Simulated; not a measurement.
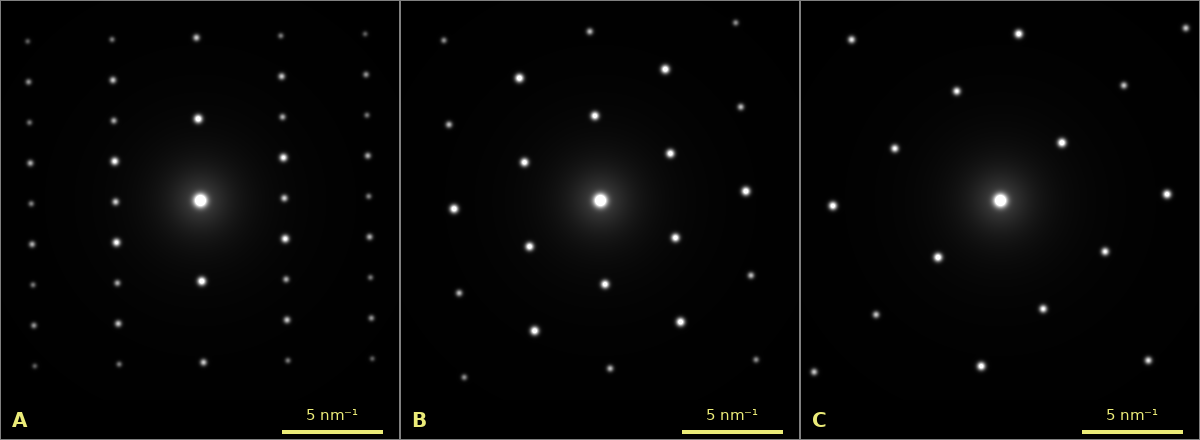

Simulated selected-area electron diffraction patterns (200 kV, kinematic approximation, thin crystal, B = 0.5 Å² for all atoms).

All three come from Mo, space group P6_3/mmc (No. 194), a = 2.737 Å, c = 4.926 Å (hexagonal axes). Structure: coordinates from a relaxation with the program, DFT r2SCAN, scalar-relativistic, plane waves, PAW; the starting structure was generated, so it need not be a known form of this composition.

Q: Assign the zone axes [001], [100], [201] to A, B and C.

A: A is [100]: rectangular net of 0 0 1 (itself extinct) at d = 4.93 Å and 0 1 0 at d = 2.37 Å, at 90.0°. B is [001]: hexagonal net of 1 -1 0 at d = 2.37 Å and 1 0 0 at d = 2.37 Å, at 60.0°. C is [201]: centred rectangular net of 0 1 0 at d = 2.37 Å and 1 0 -2 at d = 1.71 Å, at 68.9°.

The r2SCAN cell relaxation behind this (2 atoms in its input) took 85 s (wall time) on one thread (processor not recorded). The program was a development build.
